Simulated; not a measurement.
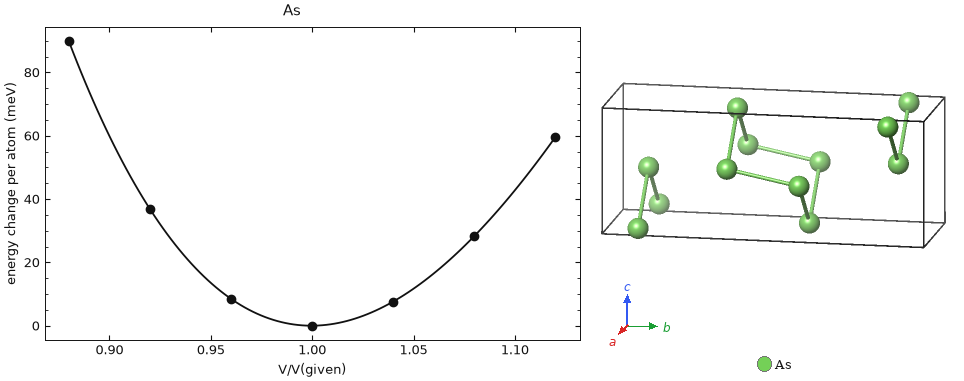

Calculation: plane-wave DFT, scalar-relativistic PAW made under PBE with cores redone for the functional, no dispersion; the given relaxed cell is scaled uniformly, energy at zero smearing counts from the unscaled cell, pressure at the given Fermi-Dirac smearing is positive in compression. Level: PBEsol, no spin polarisation.

- wave cutoff: 420 eV
- smearing width: 0.1 eV
- k mesh: 10×10×8

Cell as given: a = 5.749 Å, b = 5.749 Å, c = 4.286 Å, α = 90.00°, β = 90.00°, γ = 142.15°; 4 atoms.

Energy change per atom against V/V(given) for As, space group Cmce (No. 64). The conventional cell is drawn beside the plot.

V(given) is 21.73 Å³/atom.

A third-order Birch–Murnaghan fit gives V0 = 21.72 Å³/atom, B0 = 74 GPa and B′ = 4.2. The energy change per atom is 89.76 meV at V/V(given) 0.88 and 59.59 meV at 1.12; the lowest computed point is at V/V(given) 1.00 (0.00 meV), and no other minimum shows.

Keep in mind: bonds stretch with the cell, so the curve is stiffer than the relaxed crystal.

Timing: 7 timed runs behind this (PBEsol equation of state; inputs of 4 atoms) needed 16 to 21 s of wall time each (median 18 s), on 2 threads (processor not recorded). The program was a development build.
